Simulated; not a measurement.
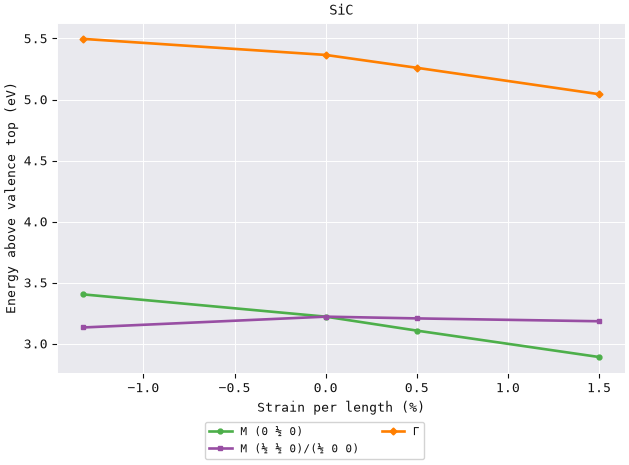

Lowest conduction level at each named k point, counted from the valence-band top at Γ.

System: wurtzite SiC, space group P6_3mc (No. 186), 4 atoms in the cell, relaxed with r2SCAN; unstrained, a = 3.075 Å, c = 5.048 Å (hexagonal axes). The cell is strained along x with the other two lengths held, and the atoms are relaxed again with r2SCAN. Points keep the names of the unstrained cell; those that the strain makes unlike carry their reduced coordinates. Method: r2SCAN, built-in PAW set, no spin polarisation, no spin-orbit coupling, 12×12×6 k mesh, 500 eV cutoff, fixed occupations.

> How does the strain split the M points of the conduction band?

Unstrained, the M points are equivalent. At +1.5 % the lowest conduction level is 2.89 eV at M (0 ½ 0) and 3.18 eV at M (½ ½ 0)/(½ 0 0) above the valence top, a splitting of 0.29 eV, or 195 meV for each 1 % of strain on average.

The values:
| strain | M (0 ½ 0) (eV) | M (½ ½ 0)/(½ 0 0) (eV) | Γ (eV) |
| --- | --- | --- | --- |
| −1.33 % | 3.40 | 3.13 | 5.50 |
| 0 % | 3.22 | 3.22 | 5.37 |
| +0.5 % | 3.11 | 3.21 | 5.26 |
| +1.5 % | 2.89 | 3.18 | 5.04 |

The smallest gap over all k points computed is 2.52, 2.65, 2.66 and 2.67 eV in turn; it lies up to 0.62 eV under the lowest value plotted. The strain splits the twofold valence top at Γ, and levels count from its highest part. The PAW data sets were made with another functional. LDA, GGA and most meta-GGA functionals understate gaps. The cell was built by a generator and needn't be a form met in nature.

Run times: 4 timed runs behind this (r2SCAN single point; inputs of 4 atoms) took 5.4 to 22 s of wall time each, on 2 to 4 threads of Arm Neoverse N1 or Arm Neoverse V1 (where recorded). Launch command of the longest: `dft run input.yaml --threads 2 --pin off --max-ram 2211MiB --backend cpu --events-out ev --progress --plain --runs-dir out`. Some hosts were shared, so the times are rough. The program was a development build.
